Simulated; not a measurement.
```yaml
crystal:
  lattice:
    - [2.88551, 0.00000, 0.00000]
    - [-1.44276, 2.49893, 0.00000]
    - [0.00000, 0.00000, 4.97243]
  atoms:
    - { symbol: Li, position: [0.00000, 0.00000, 0.00000] }
    - { symbol: Li, position: [0.00000, 0.00000, 0.50000] }
    - { symbol: F, position: [0.66667, 0.33333, 0.25000] }
    - { symbol: F, position: [0.33333, 0.66667, 0.75000] }
```

Space group P6₃/mmc; a structure generated by program, which may or may not match a known phase; changed on purpose from its base cell (volume × 1.06, shape and atoms relaxed); computed pressure about −3 GPa in this cell.

Level of theory: DFT PBE, scalar-relativistic, plane waves, PAW.

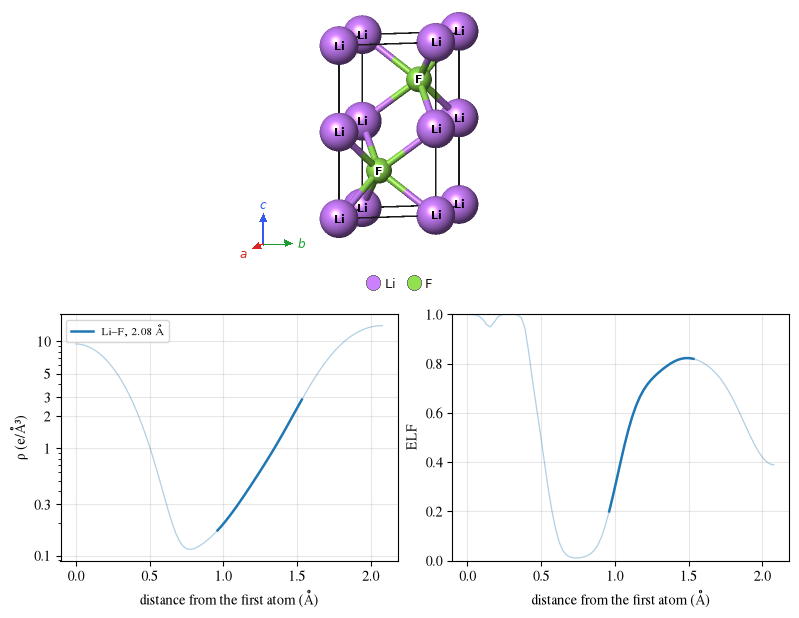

LiF. Valence pseudo-density and electron localisation function along straight lines between neighbouring atoms. Thin, pale parts lie inside the atomic spheres. The structure is drawn too.

Core electrons are frozen (PAW), and the valence fields are smoothed inside the atomic spheres.

Q: What kind of bonding do the profiles show?

A: Li–F (2.08 Å): ρ is about 0.23 e/Å³ halfway; the ELF peaks at about 0.80 in the valence shell of F, 0.6 Å from its nucleus, and falls to about 0 next to Li (a closed-shell, largely ionic contact).

Timing: the PBE fixed-volume relaxation behind this (4 atoms in its input) took 1.5 s (wall time) on one thread of AMD EPYC 9R45 (Zen 5), with a peak memory of 0.39 GiB. Launch command: `dft run input.yaml --threads 1 --pin off --max-ram 2560MiB --backend cpu --events-out ev --progress --plain --runs-dir out`. The host was shared, so the time is rough. The program was a development build.
